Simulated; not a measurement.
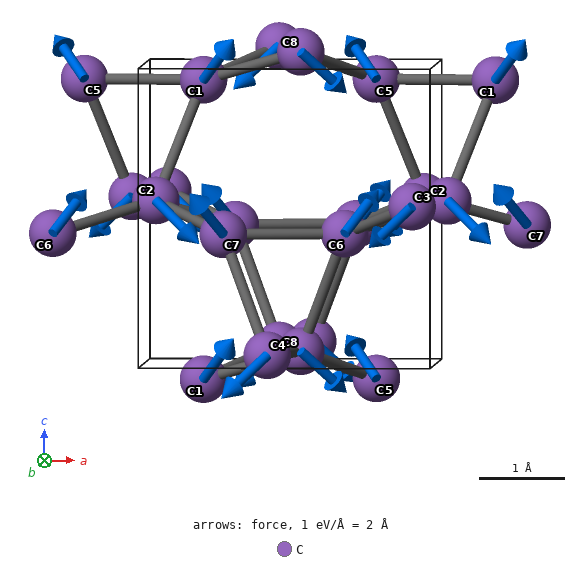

Starting geometry of a crystal of C (a generated structure, set up in P-4n2) (coarse preliminary run) with the computed forces as blue arrows. The picture is a ball-and-stick view of the cell of the calculation, seen from a free direction.

These are results of DFT PBE, scalar-relativistic, plane waves, PAW, not measurements.

Input file:
```yaml
crystal:
  lattice:
    - [3.46059919, 0.0, 0.0]
    - [0.0, 3.46059919, 0.0]
    - [0.0, 0.0, 3.54915839]
  atoms:
    - { symbol: C, position: [0.2058192, 0.45100694, 0.94917857] }
    - { symbol: C, position: [0.04899306, 0.2941808, 0.55082143] }
    - { symbol: C, position: [0.95100694, 0.7058192, 0.55082143] }
    - { symbol: C, position: [0.45100694, 0.7941808, 0.05082143] }
    - { symbol: C, position: [0.7941808, 0.54899306, 0.94917857] }
    - { symbol: C, position: [0.7058192, 0.04899306, 0.44917857] }
    - { symbol: C, position: [0.2941808, 0.95100694, 0.44917857] }
    - { symbol: C, position: [0.54899306, 0.2058192, 0.05082143] }
basis:
  ecutwfc: 420
kpoints:
  mp_grid: { grid: [6, 6, 6] }
hamiltonian:
  xc: pbe
scf:
  occupations: { method: gaussian, width: 0.1 }
  lower_state_search: "off"
output:
  forces: true
  stress: true
  eigenvalues: true
relax:
  adjacent_minimum: "off"
  f_tol: 0.04
  max_steps: 70
  cell: { stress_tol: 0.4 }
```

Run as
```bash
dft run input.yaml --threads 1 --pin off --max-ram 2560MiB --backend cpu --events-out ev --progress --plain --runs-dir out
```

**What follows when this structure is relaxed?**

It isn't relaxed: the largest force vector, on C atoms, is 0.41 eV/Å. The final displacements have little in common with the starting forces (cosine between the two patterns 0.28). After 28 accepted moves (33 points after the start) the energy has fallen by 1713 meV per atom. Largest force component: 0.27 eV/Å at the start, 0.025 eV/Å at the end. The pressure goes from 88.41 to 0.08 GPa. At 5 points the geometry stayed and the basis and grid were re-selected for the new cell (energy shift of 186 meV per atom at most each time). The largest moves relative to the cell, 0.42 Å, are those of 8 atoms (C1, C2, C3, C4 and others). C3 goes along [1 0 −1]. The volume changes by +113.8 %, with a = b 3.461 → 3.446 Å (−0.4 %), c 3.549 → 7.653 Å (+115.6 %). Near-neighbour distances that change, for instance: C1–C2 1.609 → 3.948 Å, C1–C3 1.885 → 3.948 Å, C1–C5 1.464 → 1.377 Å, C1–C4 1.503 → 1.462 Å. Near contacts open: C1–C2 (1.61 → 3.95 Å), C3–C5 (1.61 → 3.95 Å), C4–C7 (1.61 → 3.95 Å), C6–C8 (1.61 → 3.95 Å). Bond angles that change, for instance: C2–C3–C7 111.5° → 135.0°, C2–C3–C6 154.0° → 135.0°, C6–C3–C7 86.7° → 90.0°. The space group (tolerance 0.01 Å) goes from P-4n2 (No. 118) to I4/mmm (No. 139).

Cost: the PBE cell relaxation behind this (8 atoms in its input) needed 3.5 min of wall time on one thread of Arm Neoverse V1, with a peak memory of 0.35 GiB. The host was shared, so the time is rough. The program was a development build.
